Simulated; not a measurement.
## Electronic structure of NiF3 in real space

```
CELL_PARAMETERS angstrom
5.28277 0.00000 0.00000
-2.64138 4.57501 0.00000
0.00000 -0.00001 13.26293
ATOMIC_POSITIONS crystal
F 0.22697 0.33333 0.08333
F 0.56030 0.00000 0.75000
F 0.89363 0.66667 0.41667
F 0.33333 0.22697 0.41667
F 0.00000 0.56030 0.75000
F 0.66667 0.89363 0.08333
F 0.10637 0.77303 0.08333
F 0.77303 0.10637 0.41667
F 0.43970 0.43970 0.75000
F 0.43970 0.00000 0.25000
F 0.10637 0.33333 0.58333
F 0.77303 0.66667 0.91667
F 0.00000 0.43970 0.25000
F 0.33333 0.10637 0.91667
F 0.66667 0.77303 0.58333
F 0.56030 0.56030 0.25000
F 0.22697 0.89363 0.58333
F 0.89363 0.22697 0.91667
Ni 0.00000 0.00000 0.50000
Ni 0.33333 0.66667 0.16667
Ni 0.66667 0.33333 0.83333
Ni 0.00000 0.00000 0.00000
Ni 0.66667 0.33333 0.33333
Ni 0.33333 0.66667 0.66667
```

Space group R-3c; built by placing these elements on a known structure type; computed pressure about −7 GPa in this cell; not the lowest SCF solution found, which lies 14 meV/atom lower; Hubbard U of 2.64 eV on Ni d only; site moments Ni: +1.2 μB (×6) in one cell of 24 atoms, with smaller moments on F (up to −0.10 μB) (parallel moments (a ferromagnetic arrangement) in this solution); spin-polarised.

Method: DFT, PAW plane waves, r2SCAN+U.

In a PAW calculation such maps are meaningful between the atoms, not at the nuclei.

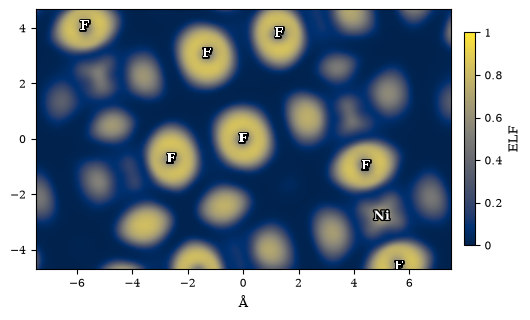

Figure 1. ELF on the (111) plane of the conventional cell.

Read the bonding off the picture.

Answer. The plane passes through F and Ni nuclei.
Atoms just off the plane (F, 0.7 Å away and Ni, 0.4 Å away) can leave unmarked features too.
Ni–F (1.91 Å): the ELF peaks at about 0.75 in the valence shell of F, 0.6 Å from its nucleus, and is about 0.15 at the midpoint (no localised pair shows between them).
The features right at Ni lie inside the PAW spheres, where the map follows smoothed inner orbitals and isn't to be read closely.

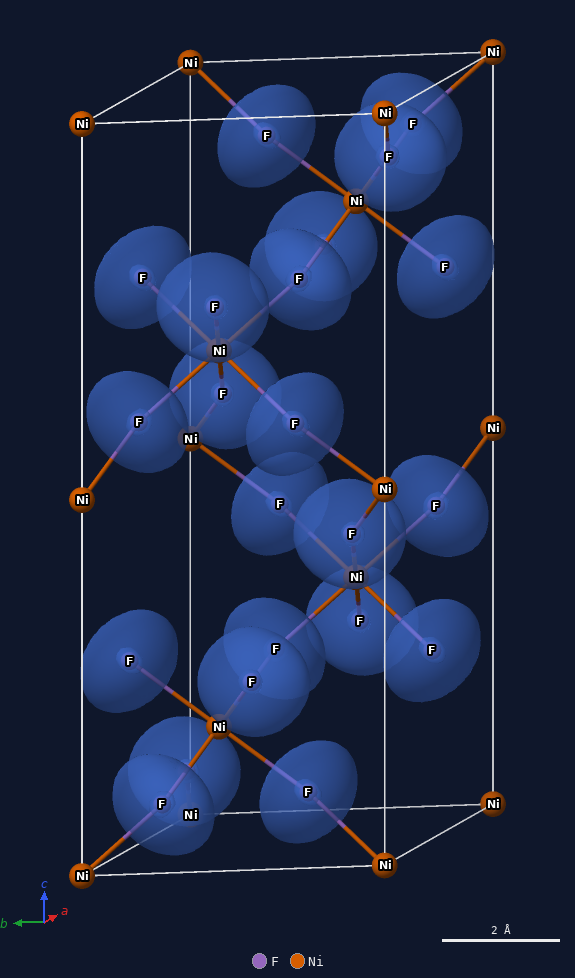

Figure 2. Isosurface of the ELF at 0.6 (blue), seen at an oblique angle. Core shells are left out. Sticks mark near contacts.

Describe the localisation domains.

Answer. At this value the surface marks out 18 regions wrapped around F (the valence shell of each), counted in one cell of 24 atoms. Any copies at cell faces, edges or corners count once.

Which way does charge flow, and how much by Bader's partition?

Answer. Electrons move from Ni towards F. Bader charges: F −0.59 and Ni +1.77 e.

Does the calculation give a band gap?

Answer. It has no gap at the Fermi level in this calculation; for some compounds with open d or f shells that is a failure of the functional, or of the magnetic order tried, and not a property.

Run time: the run behind this (8 atoms in its input) took 75 s (wall time) on one thread (processor not recorded). The program was a development build.
